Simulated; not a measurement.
System: LaTe₃, space group Ama2, 8 atoms in the cell.

Space group Ama2 (No. 40). a = 4.422 Å, b = 26.191 Å, c = 4.410 Å, α = 90.00°, β = 90.00°, γ = 90.00°
| atom | site | symmetry | x | y | z |
| --- | --- | --- | --- | --- | --- |
| Te | 4b | m.. | 0.7500 | 0.0697 | 0.0766 |
| La | 4b | m.. | 0.2500 | 0.1689 | 0.0800 |
| Te | 4b | m.. | 0.7500 | 0.4300 | 0.0778 |
| Te | 4b | m.. | 0.2500 | 0.2958 | 0.0821 |

Level of theory: DFT with r2SCAN, PAW plane waves, no spin polarisation, 8×3×8 k mesh, 500 eV cutoff, Fermi-Dirac smearing of 0.12 eV.

What Bader charges does it give?

The Bader charges are La +1.67 e and Te from −1.11 to −0.28 e. Electrons move from La to Te, 3.3 e a cell. The charges of the Te atoms differ by up to 0.83 e, so they sit on unlike sites. Te has the largest basins, 35.2 Å³ on average, and La the smallest, 22.1 Å³.

The structure was built from a prototype or by substitution, so it need not be a known phase.

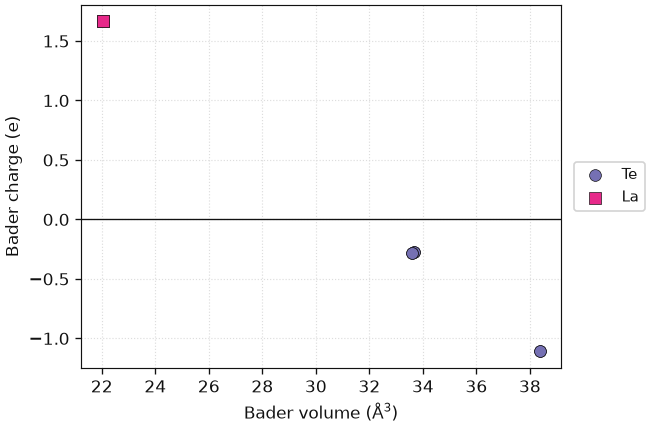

Bader charges of the atoms (positive: electrons lost), against the volumes of their basins.

Run time: the run behind this (8 atoms in its input) needed 4.3 min of wall time on one thread (processor not recorded). The program was a development build.
